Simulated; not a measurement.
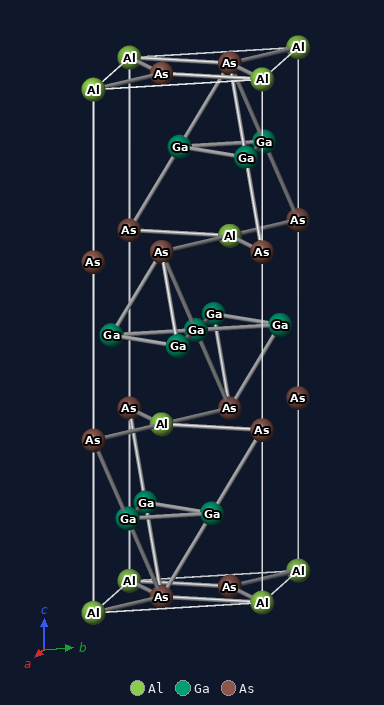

Shown here is a ball-and-stick view of the crystal, taken slightly off an axis. Thin lines show the conventional unit cell, with boundary atoms drawn in all their periodic places. Cell: a = 5.20 Å, b = 5.20 Å, c = 15.57 Å, α = 90.00°, β = 90.00°, γ = 120.00°.

Origin of the cell: a structure type filled with these elements by a generator (whether the compound takes this form wasn't checked). Earlier steps of the study may have refined or changed the cell and positions. It was the input of a calculation with the program.

### In words:

Chemical formula AlGa₃As₂. It is rhombohedral (trigonal R), space group R-3m (No. 166). In the cell are 3 Al, 9 Ga, 6 As, which makes 3 formula units. The coordination shell of Al holds six As at about 3.0 Å. Ga is surrounded by four Ga and two As (about 2.6 Å to Ga, 2.9 Å to As). Each As atom has three Al and three Ga (about 3.0 Å to Al, 2.9 Å to Ga) around it. The bonds build a three-dimensional framework.

Electronic-structure method: unnamed code, DFT PBE, scalar-relativistic, plane waves, PAW. Parameters: a cutoff energy of 420 eV, k-points about 0.12 Å⁻¹ apart, Gaussian smearing of 0.1 eV, no spin polarisation.

### Is the electronic structure metallic or gapped?

No gap: in this calculation bands cross the Fermi level.

### What charge does Bader's analysis assign to each element?

Al +0.76 e; Ga +0.04 e; As -0.44 e.

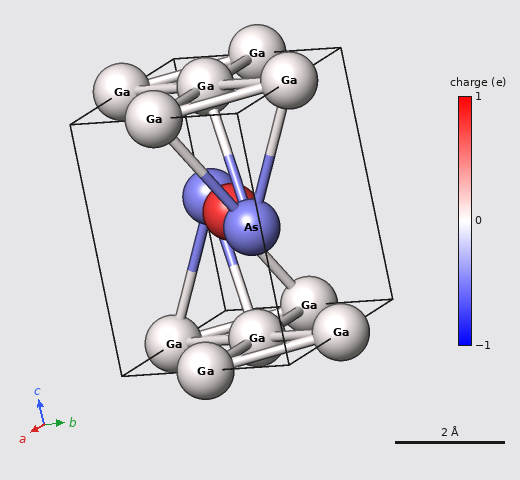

The atoms coloured by those charges. The run's cell of 6 atoms is drawn in a reduced setting, so axes and origin can differ from the first picture.

### Is the structure in equilibrium?

Yes. All forces vanish to within 0.01 eV/Å. The pressure is 0.0 GPa, close to zero.

The PBE single point behind this (6 atoms in its input) took 3 min of wall time on one thread of AMD EPYC 7R43 (Zen 3), with a peak memory of 1.5 GiB. Command: `dft run input.yaml --threads 1 --pin off --max-ram 2560MiB --backend cpu --events-out ev --progress --plain --runs-dir out`. The host was shared with other jobs. The program was a development build.
